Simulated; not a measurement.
Run report: PtS₂, geometry relaxation (part 2 of 2)

The same run, continued: PtS₂ (P1, 6 atoms in the cell); DFT, PBEsol, plane waves, PAW, no spin polarisation; cutoff 420 eV, 6×6×4 k-mesh, Fermi–Dirac smearing of 0.05 eV. The structure was built on a prototype by a generator.

Geometry of the input (Å; fractional positions):
```
7.0480  -0.0025  0.0247
-1.7631  3.0968  -0.0316
0.0168  -0.0399  4.8967
Pt -0.0036  -0.0011  0.0014
S  0.1679  0.6830  0.2526
S  0.3439  0.3419  0.7413
Pt 0.5067  -0.0219  0.0037
S  0.6595  0.6560  0.2420
S  0.8406  0.3483  0.7573
```

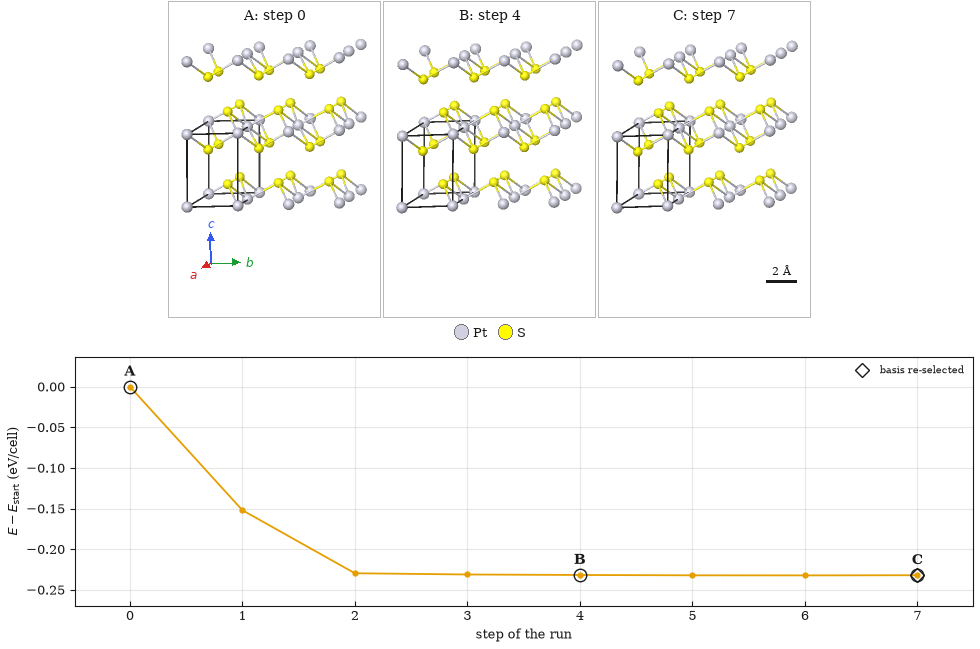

**Figure 1.** Frames of the relaxation (ball-and-stick view of the cell of the calculation, repeated 1 × 3 × 2, seen slightly off an axis) above the curves, on which the letters mark them (the first geometry is step 0 here and step 1 in the log).

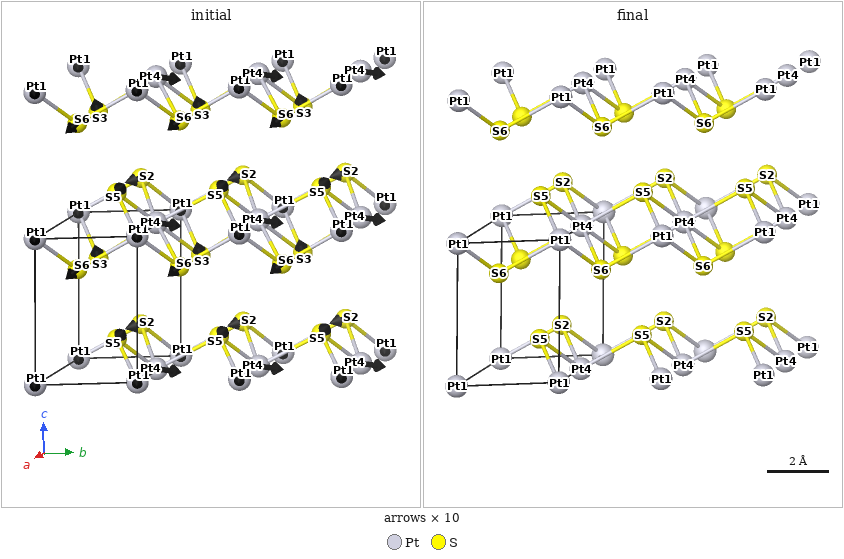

**Figure 2.** Before (left) and after (right) the relaxation, at one scale (ball-and-stick view of the cell of the calculation, repeated 1 × 3 × 2, seen slightly off an axis). The black arrows give the displacements (without the part carried along by the change of the cell), magnified 10 times. The energy falls by 0.232 eV per cell of the calculation in 6 geometry steps. The largest force component goes from 1.8 to 0.0034 eV/Å. The pressure goes from 0.81 to 0.03 GPa. The atom that moves furthest relative to the cell is Pt4 (0.10 Å). By element the largest moves are Pt 0.10 Å, S 0.07 Å. The volume changes by −1.1 %, with a 7.048 → 7.141 Å (+1.3 %), b 3.564 → 3.570 Å (+0.2 %), c 4.897 → 4.786 Å (−2.3 %), α 91.0° → 90.0°, β 89.6° → 90.0°, γ 119.7° → 120.0°. Among the contacts that change: Pt4–S5 2.264 → 2.384 Å, S3–Pt4 2.490 → 2.384 Å, Pt1–S3 2.482 → 2.384 Å, Pt1–S6 2.326 → 2.384 Å. Among the angles that change: S2–Pt4–S6 173.2° → 180.0°, S3–Pt4–S6 91.5° → 97.0°, S3–Pt4–S5 174.6° → 180.0°. The space group (tolerance 0.01 Å) goes from P1 (No. 1) to P-3m1 (No. 164). A last SCF at the same geometry on a re-selected plane-wave basis shifts the energy by +0.2 meV per cell of the calculation. (Atoms are counted from 1 in the order of the input.)

```
basis re-selected at this cell: Δ(F+E_penalty+E_count) = +1.933e-4 eV, ΔP = +0.001 GPa vs the last step (what re-selecting the basis moved, of the pressure what is left beyond the Pulay correction that the steps carried, after the strain that the cell walked since its last selection, with what the two solves' SCF thresholds leave and, on support functions, any second-order correction that the steps lacked; it is no measure of the basis error at this ecutwfc). The dense FFT grid was sized anew with the basis: this SCF ran on 48×24×32 points, the steps before it on 48×24×36, so part of this shift can come from that change (see relax.cell in the input reference). This SCF's stress stands 4.78e-2 GPa from its target on what of the cell is left free (relax.cell.stress_tol is 5.00e-2 GPa) and its largest allowed force component is 3.38e-3 eV/Å (relax.f_tol is 1.00e-2 eV/Å): within both
SCF converged after 8 iterations
Free energy (F): -28309.761804 eV
Harris-Foulkes:  -28309.761804 eV  (|F-HF|=1.46e-11)
Internal energy: -28309.760234 eV  (E = F + TS)
E sigma→0 (E₀):  -28309.761019 eV
Entropy (-TS):   -0.001570 eV (-0.262 meV/atom)
Fermi energy:    11.951501 eV
--- Per-component energies (eV) ---
  E_band       = -603.179027
  E_kinetic    = 1701.215753
  E_local      = -5767.320061  (includes V_loc(G=0)·N_el)
  E_nonlocal   = 517.697754
  E_hartree    = 2250.596163
  E_xc         = -905.627936
  E_vxc        = -955.035734  (∫ρ·V_xc dr)
  E_paw        = -20968.096693  (= ΣΔE_a)
  E_vpaw       = -600.929419  (= ΣTr[D̂ρ^β])
  E_aug_tail   = 0.000353  (compensation charges beyond the density's cutoff)
  E_ewald      = -5139.047327
  E_core_change = 0.821760  (= ΣΔE_core)
  E_smearing   = -0.001570  (= −TS)
  E_closure    = 0.000000  (closes the sum)
  Σ components = -28309.761804   (vs F -28309.761804, Δ=0.00e0)
--- Forces (eV/Å), atoms counted from 1 ---
  atom   1  Pt     0.00177870    -0.00276451     0.00104299
  atom   2  S     -0.00338055     0.00260456     0.00156242
  atom   3  S      0.00138527     0.00114535    -0.00149876
  atom   4  Pt     0.00065850    -0.00226374    -0.00129487
  atom   5  S     -0.00155776    -0.00133736     0.00223641
  atom   6  S      0.00111609     0.00261574    -0.00204769
  max |Σ_I F_I| component: 4.85e-7 eV/Å
--- Stress (GPa, compression-positive) ---
        0.042170       0.008372       0.003602
        0.008372       0.033514       0.002567
        0.003602       0.002567       0.009173
  P = ⅓ Tr σ = 0.0283 GPa (0.283 kbar)
--- Band table (eV; the first three rows and the last of 76) ---
  k-point 0: bands = ["-87.9529", "-87.9525", "-42.1767", "-42.1612", "-42.1561", "-42.1560", "-42.0344", "-42.0318", "-3.9368", "-1.8547", "-1.7671", "-0.6135", "4.1668", "4.3951", "4.8090", "4.8104", "5.5953", "6.2546", "7.5066", "7.6864", "7.6868", "8.0310", "8.0390", "8.3575", "8.4479", "9.0585", "9.5317", "10.4044", "10.4051", "11.8734", "12.8460", "13.3840", "13.3879", "14.2605", "15.6592", "16.9072"]
  k-point 1: bands = ["-87.9529", "-87.9525", "-42.1767", "-42.1612", "-42.1561", "-42.1560", "-42.0345", "-42.0319", "-3.7001", "-1.9896", "-1.5513", "-1.2099", "3.9949", "4.8331", "4.8341", "5.2248", "5.4806", "5.9434", "7.1012", "7.6623", "7.6627", "8.2585", "8.2906", "8.4193", "8.6127", "9.3241", "9.6558", "10.1906", "10.1931", "11.0664", "13.4428", "13.5853", "13.8098", "13.8101", "16.1924", "16.3409"]
  k-point 2: bands = ["-87.9529", "-87.9525", "-42.1767", "-42.1612", "-42.1561", "-42.1560", "-42.0346", "-42.0319", "-3.3432", "-2.0426", "-1.8593", "-1.4130", "3.7942", "4.8576", "4.8582", "5.3814", "5.8099", "6.2486", "6.7732", "7.6407", "7.6411", "8.3266", "8.3361", "8.7095", "8.7286", "8.7363", "10.0000", "10.0048", "10.3616", "10.5076", "12.9834", "13.6582", "14.2624", "14.2650", "16.7092", "16.8678"]
  k-point 75: bands = ["-87.9525", "-87.9525", "-42.1728", "-42.1727", "-42.1652", "-42.1652", "-42.0319", "-42.0319", "-1.7694", "-1.7689", "-1.7597", "-1.7597", "4.6530", "4.6531", "4.8665", "4.8669", "6.0968", "6.0974", "6.5950", "6.5955", "7.1908", "7.1909", "8.3938", "8.3939", "8.7139", "8.7140", "9.2259", "9.2264", "9.8466", "9.8473", "13.4659", "13.4660", "13.5594", "13.5595", "18.0057", "18.0067"]
--- Relaxed structure (7 steps of the walk, 7 accepted, 1 SCFs on fresh bases) ---
  F+E_penalty+E_count = -28309.76180383 eV   max|allowed force component| = 3.381e-3 eV/Å   (the final SCF, on the basis selected at the relaxed cell)
  cell:  # Å, volume = 105.6780 Å³
    - [7.141355935564125, 0.0005667452717456277, 0.0017050197638291582]
    - [-1.7850989037207736, 3.091854750574351, 0.00032392817046059813]
    - [0.0014139089757947837, 0.0006473696328073292, 4.785916100596745]
  atoms:
    - { symbol: Pt, position: [0.00249491543609368, 0.0010291264586672004, -0.00031168044862904304] }
    - { symbol: S, position: [0.1690469098972864, 0.6674638103925993, 0.24983008574264848] }
    - { symbol: S, position: [0.3359453115842911, 0.33449656938013794, 0.74959294930977] }
    - { symbol: Pt, position: [0.5025007366703478, 0.0010724811156666348, -0.0002638717462582523] }
    - { symbol: S, position: [0.669070377920957, 0.6676115052229249, 0.24983251488468491] }
    - { symbol: S, position: [0.8359208683910242, 0.33443584323000397, 0.7495876586577838] }
```

### File rho_z.tsv
```
# z_ang	rho[e/angstrom^3]
# format = dft-planar-average/11
# lattice	7.141355936	0.000566745	0.001705020
# lattice	-1.785098904	3.091854751	0.000323928
# lattice	0.001413909	0.000647370	4.785916101
# sites	6
# site	78	0.015979546	0.003183122	-0.001487089
# site	16	0.016088474	2.063958692	1.196170268
# site	16	1.803055442	1.034890466	3.588170111
# site	78	3.586621760	0.003600575	-0.000405747
# site	16	3.586670389	2.064698730	1.197034492
# site	16	5.373667247	1.034986065	3.588997239
0.000000	1.525721e0
0.149560	1.448559e0
0.299120	1.257286e0
0.448680	1.021637e0
0.598240	7.995569e-1
0.747799	6.294539e-1
0.897359	5.192462e-1
1.046919	4.467209e-1
1.196479	3.955613e-1
1.346039	3.634256e-1
1.495599	3.387300e-1
1.645159	3.047636e-1
1.794719	2.551552e-1
1.944279	1.992523e-1
2.093838	1.516181e-1
2.243398	1.216229e-1
2.392958	1.117305e-1
2.542518	1.219963e-1
2.692078	1.523558e-1
2.841638	2.002523e-1
2.991198	2.561758e-1
3.140758	3.055404e-1
3.290317	3.392260e-1
3.439877	3.638970e-1
3.589437	3.963189e-1
3.738997	4.478509e-1
3.888557	5.208491e-1
4.038117	6.320071e-1
4.187677	8.032537e-1
4.337237	1.026000e0
4.486797	1.261412e0
4.636356	1.451217e0
```

### File v_z.tsv
```
# z_ang	v_es[eV]	v_tot[eV]
# format = dft-planar-average/11
# xc	pbesol
# density_cutoff_ev	1680
# datasets	Pt=:simpson_from_first_knot:soft:shift=-937721	S=:simpson_from_first_knot:soft:shift=-322627
# lattice	7.141355936	0.000566745	0.001705020
# lattice	-1.785098904	3.091854751	0.000323928
# lattice	0.001413909	0.000647370	4.785916101
# sites	6
# site	78	0.015979546	0.003183122	-0.001487089
# site	16	0.016088474	2.063958692	1.196170268
# site	16	1.803055442	1.034890466	3.588170111
# site	78	3.586621760	0.003600575	-0.000405747
# site	16	3.586670389	2.064698730	1.197034492
# site	16	5.373667247	1.034986065	3.588997239
0.000000	-3.138281e0	-1.754197e1
0.149560	-2.750042e0	-1.707118e1
0.299120	-1.701242e0	-1.578068e1
0.448680	-3.900311e-1	-1.410365e1
0.598240	8.912832e-1	-1.237990e1
0.747799	2.196839e0	-1.066469e1
0.897359	3.425553e0	-9.139031e0
1.046919	4.307482e0	-7.984446e0
1.196479	4.985727e0	-6.924044e0
1.346039	5.737867e0	-5.609503e0
1.495599	6.780878e0	-3.849878e0
1.645159	8.388395e0	-1.502199e0
1.794719	1.054323e1	1.325958e0
1.944279	1.267742e1	4.084303e0
2.093838	1.415219e1	6.096424e0
2.243398	1.489508e1	7.178442e0
2.392958	1.512076e1	7.508651e0
2.542518	1.488649e1	7.165777e0
2.692078	1.413222e1	6.068007e0
2.841638	1.264264e1	4.038455e0
2.991198	1.050116e1	1.271958e0
3.140758	8.352770e0	-1.550950e0
3.290317	6.757189e0	-3.887496e0
3.439877	5.722182e0	-5.637240e0
3.589437	4.973178e0	-6.945170e0
3.738997	4.294176e0	-8.003406e0
3.888557	3.405772e0	-9.163569e0
4.038117	2.172693e0	-1.069531e1
4.187677	8.679612e-1	-1.241148e1
4.337237	-4.139568e-1	-1.413517e1
4.486797	-1.724331e0	-1.580945e1
4.636356	-2.763879e0	-1.708801e1
```

### Trajectory as extended XYZ (Å, eV, eV/Å), 8 frames, from step=1 to step=8
```
6
Lattice="7.0480 -0.0025 0.0247 -1.7631 3.0968 -0.0316 0.0168 -0.0399 4.8967" Properties=species:S:1:pos:R:3:forces:R:3 step=1 energy=-28309.52977 pressure_GPa=0.81
Pt   -0.0233   -0.0035    0.0068    0.7985   0.7619   0.0890
S    -0.0165    2.1045    1.2194    0.1613  -0.4454  -0.3228
S     1.8337    1.0282    3.6278   -0.1058  -0.7707   0.6064
Pt    3.6098   -0.0692    0.0312   -1.7605   1.2075  -0.8029
S     3.4955    2.0203    1.1804    0.9352  -0.1552   0.6703
S     5.3229    1.0462    3.7181   -0.0288  -0.5981  -0.2400
6
Lattice="7.1847 0.0423 0.0220 -1.7777 3.0791 -0.0070 0.0151 -0.0023 4.8510" Properties=species:S:1:pos:R:3:forces:R:3 step=2 energy=-28309.68179 pressure_GPa=-0.36
Pt    0.0472   -0.0506   -0.0096   -0.2757   0.5072   0.1297
S     0.0441    2.0150    1.1935   -0.0214   0.2662  -0.0338
S     1.8066    1.0915    3.6637    0.2556  -0.4768  -0.0059
Pt    3.5909    0.0520    0.0174   -0.0719   0.1550  -0.1249
S     3.5914    2.1526    1.1906    0.3268  -0.6041   0.1587
S     5.4533    1.0184    3.6791   -0.2135   0.1525  -0.1238
6
Lattice="7.1206 -0.0063 0.0234 -1.7830 3.0874 -0.0010 0.0162 0.0078 4.8580" Properties=species:S:1:pos:R:3:forces:R:3 step=3 energy=-28309.75938 pressure_GPa=0.39
Pt    0.0156    0.0032    0.0002    0.0015   0.0167  -0.0285
S     0.0107    2.0616    1.2024   -0.0005  -0.0311   0.0293
S     1.8148    1.0386    3.6644   -0.0020   0.0052  -0.0387
Pt    3.5770   -0.0007    0.0086   -0.0112  -0.0013   0.0330
S     3.5721    2.0547    1.2134   -0.0235  -0.0018   0.0289
S     5.3735    1.0360    3.6755    0.0358   0.0124  -0.0239
6
Lattice="7.1404 0.0034 0.0090 -1.7836 3.0897 -0.0007 0.0063 0.0024 4.8434" Properties=species:S:1:pos:R:3:forces:R:3 step=4 energy=-28309.76089 pressure_GPa=-0.31
Pt    0.0160    0.0033   -0.0011   -0.0045   0.0046   0.0002
S     0.0149    2.0637    1.1999    0.0149  -0.0049  -0.0224
S     1.8096    1.0368    3.6444   -0.0091  -0.0016   0.0236
Pt    3.5864    0.0043    0.0029   -0.0004   0.0055  -0.0004
S     3.5855    2.0637    1.2044    0.0101   0.0099  -0.0243
S     5.3799    1.0398    3.6491   -0.0111  -0.0135   0.0233
6
Lattice="7.1383 0.0036 0.0044 -1.7830 3.0885 -0.0002 0.0031 0.0013 4.8249" Properties=species:S:1:pos:R:3:forces:R:3 step=5 energy=-28309.76151 pressure_GPa=-0.05
Pt    0.0163    0.0030   -0.0015   -0.0068  -0.0011   0.0041
S     0.0163    2.0621    1.1982    0.0065   0.0048  -0.0022
S     1.8048    1.0355    3.6261   -0.0036   0.0004   0.0011
Pt    3.5848    0.0052    0.0009    0.0073  -0.0021  -0.0015
S     3.5852    2.0644    1.2007    0.0077   0.0026  -0.0058
S     5.3746    1.0374    3.6280   -0.0111  -0.0046   0.0042
6
Lattice="7.1391 0.0013 0.0009 -1.7842 3.0904 0.0003 0.0008 0.0005 4.7971" Properties=species:S:1:pos:R:3:forces:R:3 step=6 energy=-28309.76191 pressure_GPa=0.06
Pt    0.0161    0.0032   -0.0016    0.0004  -0.0054   0.0028
S     0.0165    2.0629    1.1967   -0.0034   0.0061   0.0037
S     1.8019    1.0344    3.5985    0.0003   0.0017  -0.0043
Pt    3.5853    0.0042   -0.0007    0.0040  -0.0047  -0.0023
S     3.5857    2.0644    1.1972    0.0008  -0.0007   0.0037
S     5.3715    1.0348    3.5988   -0.0022   0.0031  -0.0036
6
Lattice="7.1414 0.0006 0.0017 -1.7851 3.0919 0.0003 0.0014 0.0006 4.7859" Properties=species:S:1:pos:R:3:forces:R:3 step=7 energy=-28309.76200 pressure_GPa=0.03
Pt    0.0160    0.0032   -0.0015    0.0018  -0.0028   0.0010
S     0.0161    2.0640    1.1962   -0.0034   0.0026   0.0016
S     1.8031    1.0349    3.5882    0.0014   0.0012  -0.0015
Pt    3.5866    0.0036   -0.0004    0.0007  -0.0023  -0.0013
S     3.5867    2.0647    1.1970   -0.0016  -0.0013   0.0023
S     5.3737    1.0350    3.5890    0.0011   0.0026  -0.0021
6
Lattice="7.1414 0.0006 0.0017 -1.7851 3.0919 0.0003 0.0014 0.0006 4.7859" Properties=species:S:1:pos:R:3:forces:R:3 step=8 energy=-28309.76180 pressure_GPa=0.03
Pt    0.0160    0.0032   -0.0015    0.0018  -0.0028   0.0010
S     0.0161    2.0640    1.1962   -0.0034   0.0026   0.0016
S     1.8031    1.0349    3.5882    0.0014   0.0011  -0.0015
Pt    3.5866    0.0036   -0.0004    0.0007  -0.0023  -0.0013
S     3.5867    2.0647    1.1970   -0.0016  -0.0013   0.0022
S     5.3737    1.0350    3.5890    0.0011   0.0026  -0.0020
```

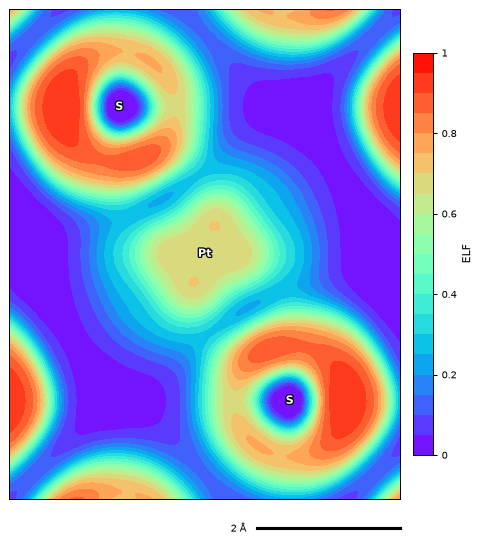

**Figure 3.** Electron localisation function on the (11̄0) plane of the calculation cell. The section cuts through Pt and S sites. Pt–S (2.38 Å): the ELF is about 0.45 at the midpoint. The strong features right at Pt lie inside the PAW spheres (semicore, d or f shells) and say nothing about bonding. The plotted fields are those of the smooth pseudo-waves, so they aren't physical inside the PAW spheres.

### Results in brief

- outcome: converged
- space group (tolerance 0.01 Å): P1 (1) → P-3m1 (164)
- electrons treated: 60
- free energy: −28309.7618 eV
- Fermi energy: 11.952 eV
- band gap: 0.27 eV
- pressure: 0.03 GPa
- final volume: 105.68 Å³
- largest force (length of the vector) at the end: 0.005 eV/Å
- final cell: a = 7.141 Å, b = 3.570 Å, c = 4.786 Å, α = 90.00°, β = 89.97°, γ = 120.00°
- wall time: 2.1 min (CPU time 4.1 min)
- peak memory: 0.47 GiB

### Remarks

Spin–orbit coupling is left out, which matters for Pt.

Hardware: 2 threads of Arm Neoverse V1. The host was shared, and the program was a development build.
